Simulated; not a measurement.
Input file:

```
crystal:
  lattice:
    - [3.367160614, 0.0, 0.0]
    - [0.0, 3.367160614, 0.0]
    - [0.0, 0.0, 5.2051577808]
  atoms:
    - { symbol: Ti, position: [0.0, 0.0, 0.0] }
    - { symbol: Ti, position: [0.5, 0.5, 0.5] }
    - { symbol: O, position: [0.0, 0.5, 0.3373577416] }
    - { symbol: O, position: [0.0, 0.5, 0.8373577416] }
    - { symbol: O, position: [0.5, 0.0, 0.6626422584] }
    - { symbol: O, position: [0.5, 0.0, 0.1626422584] }
kpoints:
  mp_grid: { grid: [8, 8, 6] }
  band_path:
    path:
      - [0.0, 0.0, 0.0]
      - [0.0, 0.5, 0.0]
      - [0.5, 0.5, 0.0]
      - [0.0, 0.0, 0.5]
      - [0.0, 0.5, 0.5]
      - [0.5, 0.5, 0.5]
      - [0.0, 0.0, 0.479167]
    npoints: 1
hamiltonian:
  xc: r2scan
scf:
  occupations: { method: fixed }
  n_extra_bands: 5
output:
  forces: true
  stress: true
  eigenvalues: true
  write_density: true
  write_potential: true
  elf: true
  volumetric_format: npy
```

Run with:

```sh
dft run input.yaml --threads 2 --pin off --max-ram 29491MiB --backend cpu --events-out ev --progress --plain --runs-dir out
```

Below, planes, directions and counts refer to the conventional cell (a = 3.37 Å, b = 3.37 Å, c = 5.21 Å, α = 90.00°, β = 90.00°, γ = 90.00°).

Space group P4₂/nmc; a cell that goes back to a database of computed crystals (as listed there, or changed since), not necessarily the ambient phase; started from the tetragonal host prototype, which need not be the ambient phase; computed without spin polarisation.

These are results of an electronic-structure code, DFT, r2SCAN, plane waves, PAW, not measurements.

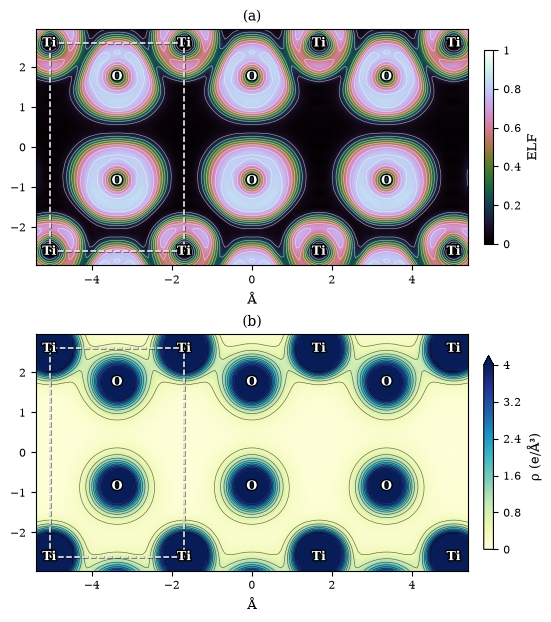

TiO₂. (a) ELF; (b) valence pseudo-density on the (010) plane of the conventional cell.

The density is the valence pseudo-density of a PAW calculation; it isn't the true density close to the nuclei.

> Interpret the plot.

The section cuts through Ti and O sites. Ti–O (1.88 Å): the density is about 0.87 e/Å³ at the midpoint; the ELF peaks at about 0.85 in the valence shell of O, 0.6 Å from its nucleus, and is about 0.25 at the midpoint: no localised pair shows between them. Between the atoms the lowest density in this plane is 0.03 e/Å³. The features right at Ti lie inside the PAW spheres, where the map follows smoothed inner orbitals and isn't to be read closely.

> Does the calculation give a band gap?

It is gapped, with a Kohn–Sham gap of 2.9 eV at the computed k-points, an upper bound to the gap of this method.

Time and hardware: the r2SCAN single point behind this (6 atoms in its input) took 7.1 s on 2 threads of AMD EPYC 7R13 (Zen 3), with a peak memory of 0.64 GiB. The machine was shared with other jobs. The program was a development build.
